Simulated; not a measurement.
## Geometry relaxation of S

System: S (Im-3m, 1 atom in the cell).
Method: DFT, PBE, PAW with the program's default frozen-core files, scalar-relativistic, no spin polarisation.

The structure was built on a prototype by a generator; it need not be a known phase. Its volume is 0.79 times that of the source entry. It belongs to a series of runs on one base structure; here: bcc relaxed under pressure, PAW files. Figures and captions count atoms from 1; the log counts them from 0 in places.

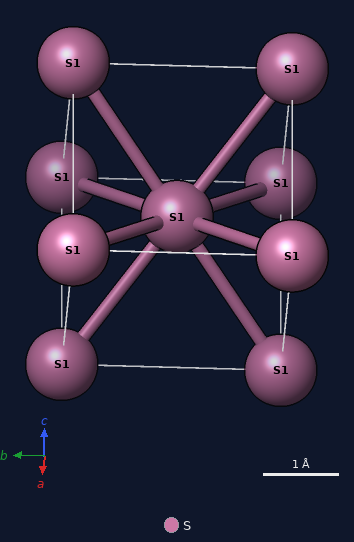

The input geometry (ball-and-stick view of the cell 2 times as large as that of the calculation, set on its symmetry axes, seen at an oblique angle; atoms are numbered from 1 in the order of the input).

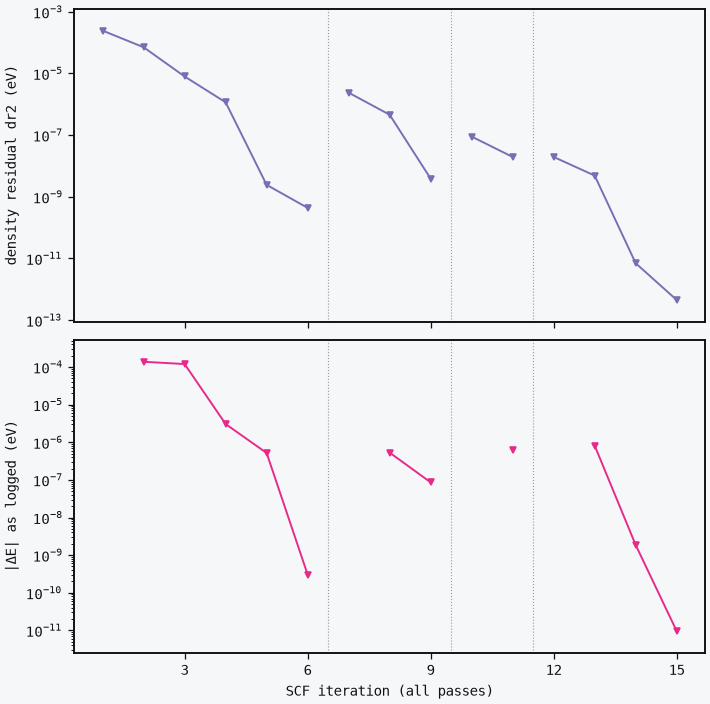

Convergence of the self-consistent field: density residual dr2 and size of the energy change against the SCF iteration. The dotted lines part the SCF passes of the relaxation: geometry steps, rejected trials and re-solves on a re-selected basis. The passes take 6, 3, 2 and 4 iterations.

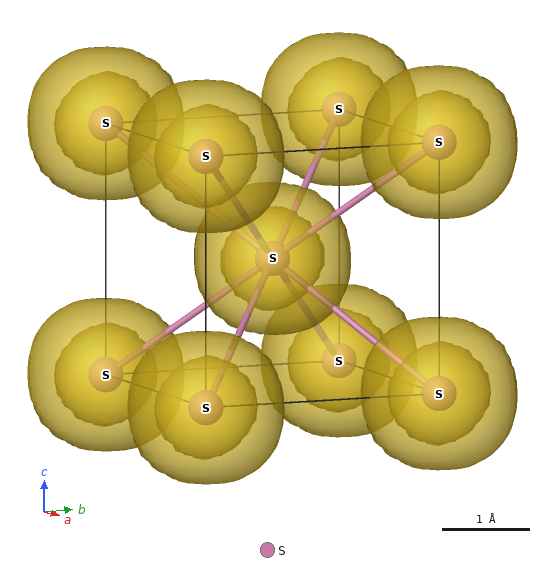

Isosurface of the ELF at 0.75 (yellow), seen slightly off an axis. Core shells and regions of very low density are left out. Sticks mark near contacts. The outline is the cell set on symmetry axes. Along the contacts the grid gives the following. S–S (2.54 Å): the ELF peaks at about 0.85 between the atoms. In a PAW calculation such maps are meaningful between the atoms, not at the nuclei.

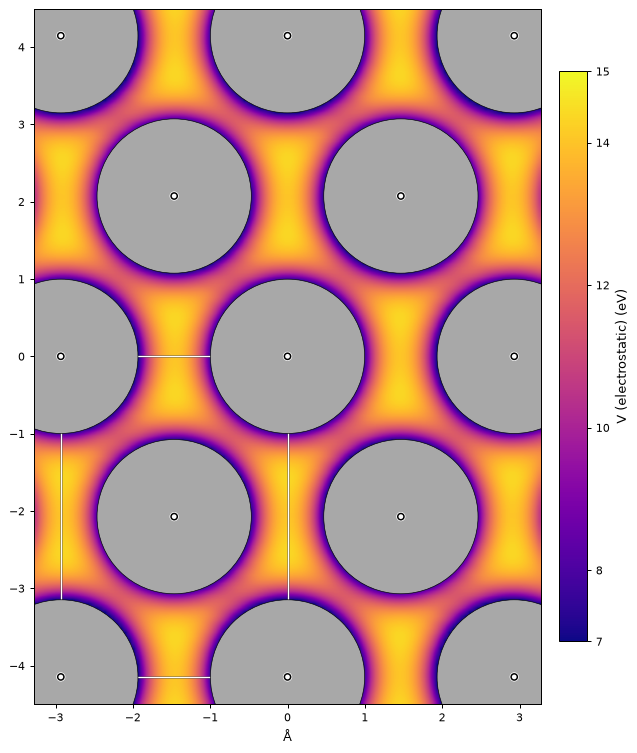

Electrostatic potential (local pseudopotential plus Hartree) felt by an electron on the (11̄0) plane of the conventional cell. Circles mark the nuclei in the plane (S). Grey discs, where drawn, cover atomic cores. Atoms in the plane: S. Outside the cores the potential energy rises away from the atoms and is highest about 1.5 Å from the nearest atoms; outside the discs it spans about 7 eV, and its zero is arbitrary.

These pictures come from the run below.

## Input
```yaml
crystal:
  lattice:
    - [-1.4632206021, 1.4632206021, 1.4632206021]
    - [1.4632206021, -1.4632206021, 1.4632206021]
    - [1.4632206021, 1.4632206021, -1.4632206021]
  atoms:
    - { symbol: S, position: [0.0, 0.0, 0.0] }
kpoints:
  mp_grid: { grid: [18, 18, 18] }
scf:
  occupations: { method: fermi_dirac, width: 0.1 }
hamiltonian:
  xc: pbe
  pseudopotentials: { kind: paw }
output:
  forces: true
  stress: true
  eigenvalues: true
  write_density: true
  write_potential: true
  elf: true
  volumetric_format: npy
relax:
  f_tol: 0.005
  max_steps: 40
  cell: { p_target: 30.0, stress_tol: 0.03 }
```

Launch command:
```bash
dft run input.yaml --threads 1 --pin off --max-ram 3584MiB --backend cpu --events-out ev --progress --plain --runs-dir out
```

## Output
```
Engine: dft, x86_64-unknown-linux-gnu
Pseudopotentials: kind: paw
Pseudopotential: S, paw, valence charge 6, recommended cutoff 420 eV (normal), S.paw
Functional definition: PBE
  parameter kappa = 0.804
  parameter beta = 0.06672455060314922
  exchange = pbe_x(kappa = kappa, mu = beta*pi^2/3)
  correlation = pbe_c(beta = beta)
Crystal: 1 atoms, lattice volume = 12.531 Å³
Basis set: ecut = 420 eV, 225 PW (Γ), exchange–correlation on 36×36×36 points (8 copies of the dense FFT grid, shifted against one another)
Bands: 7, of which v1, the nominal top of the filled ones, is band 3 counted from 1 (2 counted from 0)
Symmetry: 48 space group operations
Space group: Im-3m (ITA 229), of the structure as read, at distance tolerance 2.3e-5 Å
k-points: 195 of 5832
Non-local potential: S, projectors of the file, l = 0: 2, l = 1: 2, l = 2: 2
PAW form: soft (Blöchl's): semilocal exchange-correlation on the pseudo side does not see the compensation charge
PAW one-centre angular grid: S, 110 points (default); XC on 64 Gauss nodes
Initial density: superposition of atomic densities (neutral atoms: chi_scale 0, normalization atom), corrected by the library's trained network
Initial wavefunctions: pseudopotential atomic-orbital guess
Functional: x = pbe(κ = 0.804, μ = 0.2195149727645171), c = pbe(β = 0.06672455060314922)
SCF iter   1: F=—  HF=-900.710391 eV  |F-HF|=—  |Δ(HF+E_count)|=         —  Δρ=2.48e-3  dr2=2.45e-4  ethr=1.77e-3  ⟨swp⟩=5.9  Hψ=12102  notcnv=0
preconditioner: auto → none  [metal: Δε(μ)=0.006 eV  Ē_g=16.895 eV  σ=0.100 eV  W_gap=0.02  n_scr=0 (ndim 8)  ℏωp=25.7 eV  f_vac=0.000  D(μ)=0.50/eV (n_scr^D=0)]
SCF iter   2: F=—  HF=-900.710529 eV  |F-HF|=—  |Δ(HF+E_count)|=   1.38e-4  Δρ=1.31e-3  dr2=7.09e-5  ethr=4.08e-6  ⟨swp⟩=1.7  Hψ=3153  notcnv=0
SCF iter   3: F=—  HF=-900.710648 eV  |F-HF|=—  |Δ(HF+E_count)|=   1.20e-4  Δρ=2.65e-4  dr2=7.99e-6  ethr=1.18e-6  ⟨swp⟩=2.3  Hψ=1847  notcnv=0
SCF iter   4: F=—  HF=-900.710645 eV  |F-HF|=—  |Δ(HF+E_count)|=   3.05e-6  Δρ=1.01e-4  dr2=1.16e-6  ethr=1.33e-7  ⟨swp⟩=2.0  Hψ=1891  notcnv=0
iter 5 did not close the SCF: its close was put off for the readings that it lacked (scf_convergence_deferred on its scf_iter line)
SCF iter   5: F=-900.710645 eV  HF=-900.710645 eV  |F-HF|=9.78e-10  |Δ(HF+E_count)|=   5.19e-7  Δρ=4.73e-6  dr2=2.44e-9  ethr=1.93e-8  ⟨swp⟩=2.5  Hψ=1915  notcnv=0
SCF iter   6: F=-900.710645 eV  HF=-900.710645 eV  |F-HF|=2.40e-10  |Δ(HF+E_count)|=  3.04e-10  Δρ=1.93e-6  dr2=4.37e-10  ethr=4.06e-11  ⟨swp⟩=3.8  Hψ=5345  notcnv=0
SCF 1 converged in 6 iterations: F = -900.710645 eV  dr2 = 4.37e-10
  greatest PAW one-centre occupation: 0.896 electrons in one spin orbital (limit 2), on the S atom at site 0 (counted from 0), in its partial waves of l = 0
relax step   1: F+E_penalty+E_count = -900.71064458 eV  Δ(F+E_penalty+E_count) = +0.000e0 eV  max|allowed force component| = 0.000e0 eV/Å  Δτ_max = 0.0000 Å  P = +31.032 GPa  Ω = 12.531 Å³  (6 SCF iters, dr2 threshold 1.00e-7 eV, accepted)
Crystal: 1 atoms, lattice volume = 12.588 Å³
Initial density: handed on by an earlier stage of this run
Initial wavefunctions: those handed on with the density
iter 1 solved again at ethr=4.14e-8 eV; its pass at ethr=3.10e-3 eV (dr2=2.48e-6 eV) is discarded
SCF iter   1: F=—  HF=-900.721453 eV  |F-HF|=—  |Δ(HF+E_count)|=         —  Δρ=1.63e-4  dr2=2.39e-6  ethr=4.14e-8  ⟨swp⟩=2.1  Hψ=12405  notcnv=0
preconditioner: auto → none  [metal: Δε(μ)=0.019 eV  Ē_g=16.863 eV  σ=0.100 eV  W_gap=0.05  n_scr=0 (ndim 8)  ℏωp=25.6 eV  f_vac=0.000  D(μ)=0.50/eV (n_scr^D=0)]
SCF iter   2: F=—  HF=-900.721452 eV  |F-HF|=—  |Δ(HF+E_count)|=   5.31e-7  Δρ=7.69e-5  dr2=4.58e-7  ethr=3.98e-8  ⟨swp⟩=1.0  Hψ=1365  notcnv=0
SCF iter   3: F=-900.721453 eV  HF=-900.721453 eV  |F-HF|=1.90e-9  |Δ(HF+E_count)|=   8.59e-8  Δρ=7.87e-6  dr2=3.87e-9  ethr=1.67e-9  ⟨swp⟩=7.8  Hψ=6173  notcnv=0
SCF 2 converged in 3 iterations: F = -900.721453 eV  dr2 = 3.87e-9
relax step   2: F+E_penalty+E_count = -900.72145258 eV  Δ(F+E_penalty+E_count) = -1.081e-2 eV  max|allowed force component| = 0.000e0 eV/Å  Δτ_max = 0.0000 Å  P = +30.145 GPa  Ω = 12.588 Å³  energy of the carried Pulay correction = -5.626e-6 eV  (3 SCF iters, dr2 threshold 1.00e-7 eV, accepted)
Crystal: 1 atoms, lattice volume = 12.597 Å³
iter 1 solved again at ethr=1.54e-9 eV; its pass at ethr=3.10e-3 eV (dr2=9.22e-8 eV) is discarded
SCF iter   1: F=—  HF=-900.723198 eV  |F-HF|=—  |Δ(HF+E_count)|=         —  Δρ=3.29e-5  dr2=8.97e-8  ethr=1.54e-9  ⟨swp⟩=2.5  Hψ=12415  notcnv=0
preconditioner: auto → none  [metal: Δε(μ)=0.020 eV  Ē_g=16.858 eV  σ=0.100 eV  W_gap=0.05  n_scr=0 (ndim 8)  ℏωp=25.6 eV  f_vac=0.000  D(μ)=0.50/eV (n_scr^D=0)]
SCF iter   2: F=-900.723197 eV  HF=-900.723197 eV  |F-HF|=5.05e-9  |Δ(HF+E_count)|=   6.35e-7  Δρ=1.64e-5  dr2=1.96e-8  ethr=8.75e-10  ⟨swp⟩=5.0  Hψ=5728  notcnv=0
SCF 3 converged in 2 iterations: F = -900.723197 eV  dr2 = 1.96e-8
relax step   3: F+E_penalty+E_count = -900.72319716 eV  Δ(F+E_penalty+E_count) = -1.745e-3 eV  max|allowed force component| = 0.000e0 eV/Å  Δτ_max = 0.0000 Å  P = +30.001 GPa  Ω = 12.597 Å³  energy of the carried Pulay correction = -6.547e-6 eV  (2 SCF iters, dr2 threshold 5.25e-8 eV, accepted)
Initial wavefunctions: pseudopotential atomic-orbital guess (no wavefunctions were taken with the density)
iter 1 solved again at ethr=5.23e-7 eV; its pass at ethr=3.10e-3 eV (dr2=3.14e-5 eV) is discarded
SCF iter   1: F=—  HF=-900.723204 eV  |F-HF|=—  |Δ(HF+E_count)|=         —  Δρ=1.66e-5  dr2=1.96e-8  ethr=5.23e-7  ⟨swp⟩=2.2  Hψ=15648  notcnv=0
eigensolver tolerance schedule: the retry pair's looser diagonalisation over-reported the residual by 1602.18 of it (diagonalisation noise at 0.37 of the residual, at the tolerance the schedule requests for it); recorded, not acted on — ethr = c·dr2/N_el stays at c = 1.0e-1
SCF iter   2: F=—  HF=-900.723204 eV  |F-HF|=—  |Δ(HF+E_count)|=   8.12e-7  Δρ=8.56e-6  dr2=4.87e-9  ethr=3.26e-10  ⟨swp⟩=2.2  Hψ=1900  notcnv=0
SCF iter   3: F=—  HF=-900.723204 eV  |F-HF|=—  |Δ(HF+E_count)|=   1.86e-9  Δρ=4.63e-7  dr2=7.00e-12  ethr=8.12e-11  ⟨swp⟩=1.0  Hψ=1370  notcnv=0
SCF iter   4: F=-900.723204 eV  HF=-900.723204 eV  |F-HF|=1.14e-12  |Δ(HF+E_count)|=  9.55e-12  Δρ=1.33e-7  dr2=4.50e-13  ethr=1.00e-12  ⟨swp⟩=4.7  Hψ=4016  notcnv=0
SCF 4 converged in 4 iterations: F = -900.723204 eV  dr2 = 4.50e-13
relax step   4: F+E_penalty+E_count = -900.72320357 eV  Δ(F+E_penalty+E_count) = -6.405e-6 eV  max|allowed force component| = 0.000e0 eV/Å  Δτ_max = 0.0000 Å  P = +30.001 GPa  Ω = 12.597 Å³  stress off target by 1.40e-3 GPa  SCF on the basis re-selected at this cell (its energy is not comparable with the rows above)  (4 SCF iters)
basis re-selected at this cell: Δ(F+E_penalty+E_count) = -6.405e-6 eV, ΔP = +0.000 GPa vs the last step (what re-selecting the basis moved, of the pressure what is left beyond the Pulay correction that the steps carried, after the strain that the cell walked since its last selection, with what the two solves' SCF thresholds leave and, on support functions, any second-order correction that the steps lacked; it is no measure of the basis error at this ecutwfc). This SCF's stress stands 1.40e-3 GPa from its target on what of the cell is left free (relax.cell.stress_tol is 3.00e-2 GPa) and its largest allowed force component is 0.00e0 eV/Å (relax.f_tol is 5.00e-3 eV/Å): within both
SCF converged after 4 iterations
Free energy (F): -900.723204 eV
Harris-Foulkes:  -900.723204 eV  (|F-HF|=1.14e-12)
Internal energy: -900.706636 eV  (E = F + TS)
E sigma→0 (E₀):  -900.714920 eV
Entropy (-TS):   -0.016567 eV (-16.567 meV/atom)
Fermi energy:    13.271580 eV
--- Per-component energies (eV) ---
  E_band       = 34.233717
  E_kinetic    = 109.064590
  E_local      = -28.144267  (includes V_loc(G=0)·N_el)
  E_nonlocal   = 29.652394
  E_hartree    = 8.761050
  E_xc         = -98.085277
  E_vxc        = -88.889387  (∫ρ·V_xc dr)
  E_paw        = -600.193224  (= ΣΔE_a)
  E_vpaw       = -4.971714  (= ΣTr[D̂ρ^β])
  E_aug_tail   = 0.000002  (compensation charges beyond the density's cutoff)
  E_ewald      = -321.761904
  E_smearing   = -0.016567  (= −TS)
  E_closure    = 0.000000  (closes the sum)
  Σ components = -900.723204   (vs F -900.723204, Δ=0.00e0)
--- Forces (eV/Å), atoms counted from 1 ---
  atom   1  S      0.00000000    -0.00000000     0.00000000
  max |Σ_I F_I| component: 5.26e-31 eV/Å
--- Stress (GPa, compression-positive) ---
       30.001402      -0.000000      -0.000000
        0.000000      30.001402      -0.000000
       -0.000000       0.000000      30.001402
  P = ⅓ Tr σ = 30.0014 GPa (300.014 kbar)
--- Band table (eV; the first three rows and the last of 195) ---
  k-point 0: bands = ["-6.2270", "17.7503", "17.7503", "17.7503", "25.2331", "25.2331", "25.2331"]
  k-point 1: bands = ["-6.1305", "17.2310", "17.4996", "17.7093", "24.9906", "25.2783", "25.6462"]
  k-point 2: bands = ["-5.8416", "15.8778", "16.8831", "17.5903", "24.3749", "25.0876", "26.7497"]
  k-point 194: bands = ["4.8685", "8.7147", "8.7147", "8.7147", "15.7224", "15.7224", "36.1685"]
--- Relaxed structure (3 steps of the walk, 3 accepted, 1 SCFs on fresh bases) ---
  F+E_penalty+E_count = -900.72320357 eV   max|allowed force component| = 0.000e0 eV/Å   (the final SCF, on the basis selected at the relaxed cell)
  cell:  # Å, volume = 12.5970 Å³
    - [-1.4657827337407514, 1.4657827337407514, 1.4657827337407514]
    - [1.4657827337407514, -1.4657827337407514, 1.4657827337407514]
    - [1.4657827337407514, 1.4657827337407514, -1.4657827337407514]
  atoms:
    - { symbol: S, position: [0.0, 0.0, 0.0] }
```

## File rho_z.tsv
```
# z_ang	rho[e/angstrom^3]
# format = dft-planar-average/11
# lattice	-1.465782734	1.465782734	1.465782734
# lattice	1.465782734	-1.465782734	1.465782734
# lattice	1.465782734	1.465782734	-1.465782734
# sites	1
# site	16	0.000000000	0.000000000	0.000000000
0.000000	5.943267e-1
0.141045	5.938259e-1
0.282090	5.883287e-1
0.423135	5.691361e-1
0.564180	5.302133e-1
0.705225	4.739209e-1
0.846270	4.108508e-1
0.987315	3.547128e-1
1.128360	3.168030e-1
1.269405	3.035272e-1
1.410450	3.168030e-1
1.551495	3.547128e-1
1.692540	4.108508e-1
1.833585	4.739209e-1
1.974630	5.302133e-1
2.115675	5.691361e-1
2.256720	5.883287e-1
2.397765	5.938259e-1
```

## File v_z.tsv
```
# z_ang	v_es[eV]	v_tot[eV]
# format = dft-planar-average/11
# xc	pbe
# density_cutoff_ev	1680
# datasets	S=:simpson_from_first_knot:soft
# lattice	-1.465782734	1.465782734	1.465782734
# lattice	1.465782734	-1.465782734	1.465782734
# lattice	1.465782734	1.465782734	-1.465782734
# sites	1
# site	16	0.000000000	0.000000000	0.000000000
0.000000	-7.678782e-1	-1.537341e1
0.141045	-5.796433e-1	-1.502708e1
0.282090	3.855442e-2	-1.396126e1
0.423135	1.246360e0	-1.211617e1
0.564180	3.199365e0	-9.500964e0
0.705225	5.789493e0	-6.328911e0
0.846270	8.505854e0	-3.081012e0
0.987315	1.069561e1	-3.972328e-1
1.128360	1.197238e1	1.232666e0
1.269405	1.235793e1	1.741363e0
1.410450	1.197238e1	1.232666e0
1.551495	1.069561e1	-3.972328e-1
1.692540	8.505854e0	-3.081012e0
1.833585	5.789493e0	-6.328911e0
1.974630	3.199365e0	-9.500964e0
2.115675	1.246360e0	-1.211617e1
2.256720	3.855442e-2	-1.396126e1
2.397765	-5.796433e-1	-1.502708e1
```

## Trajectory as extended XYZ (Å, eV, eV/Å), 4 frames, from step=1 to step=4
```
1
Lattice="-1.4632 1.4632 1.4632 1.4632 -1.4632 1.4632 1.4632 1.4632 -1.4632" Properties=species:S:1:pos:R:3:forces:R:3 step=1 energy=-900.71064 pressure_GPa=31.03
S     0.0000    0.0000    0.0000    0.0000   0.0000   0.0000
1
Lattice="-1.4654 1.4654 1.4654 1.4654 -1.4654 1.4654 1.4654 1.4654 -1.4654" Properties=species:S:1:pos:R:3:forces:R:3 step=2 energy=-900.72145 pressure_GPa=30.14
S     0.0000    0.0000    0.0000    0.0000   0.0000   0.0000
1
Lattice="-1.4658 1.4658 1.4658 1.4658 -1.4658 1.4658 1.4658 1.4658 -1.4658" Properties=species:S:1:pos:R:3:forces:R:3 step=3 energy=-900.72320 pressure_GPa=30.00
S     0.0000    0.0000    0.0000    0.0000   0.0000   0.0000
1
Lattice="-1.4658 1.4658 1.4658 1.4658 -1.4658 1.4658 1.4658 1.4658 -1.4658" Properties=species:S:1:pos:R:3:forces:R:3 step=4 energy=-900.72320 pressure_GPa=30.00
S     0.0000    0.0000    0.0000    0.0000   0.0000   0.0000
```

## Results in brief

- outcome: converged
- space group (tolerance 0.01 Å): Im-3m (229)
- electrons treated: 6
- free energy: −900.7232 eV
- Fermi energy: 13.272 eV
- pressure: 30.00 GPa
- final volume: 12.60 Å³
- largest force (length of the vector) at the end: under 0.001 eV/Å
- final cell: a = 2.539 Å, b = 2.539 Å, c = 2.539 Å, α = 109.47°, β = 109.47°, γ = 109.47°
- hardware: 1 thread of Intel Xeon (Emerald Rapids), 32 GiB of memory available, shared host
- wall time: 3.6 s
- peak memory: 0.36 GiB

## Notes

The cell was relaxed to the target pressure of the input; what is minimised is then the enthalpy E + pV.
